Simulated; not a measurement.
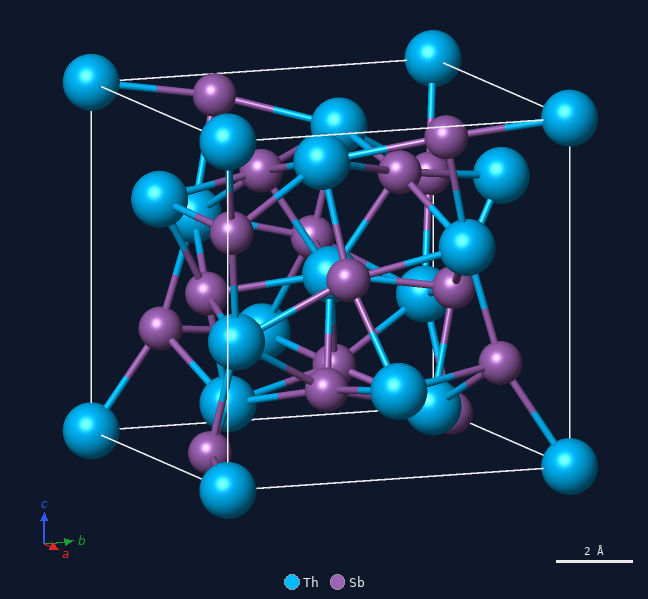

Drawn in the ball-and-stick manner and seen slightly off an axis. The conventional unit cell is drawn as a box.

Size of the cell: a = 9.747 Å, b = 9.747 Å, c = 9.372 Å, α = 90.00°, β = 90.00°, γ = 90.00°.

A stick is drawn for Sb–Th up to 4.05 Å (cut-off distances).

The composition is Th3Sb4.

> Identify the Bravais lattice.

Body-centred tetragonal.

> What lies around Th?

Eight Sb at about 3.2 to 3.4 Å.

> Is the bonded network molecular, chain-like, layered or three-dimensional?

The bonds build a three-dimensional framework.

Starting structure: a structure as deposited in the Crystallography Open Database. The cell was then strained or its atoms displaced on purpose. The program was used for an electronic-structure calculation on it.

Run time: the run behind this (14 atoms in its input) needed 2.8 min of wall time on one thread (processor not recorded). The program was a development build.
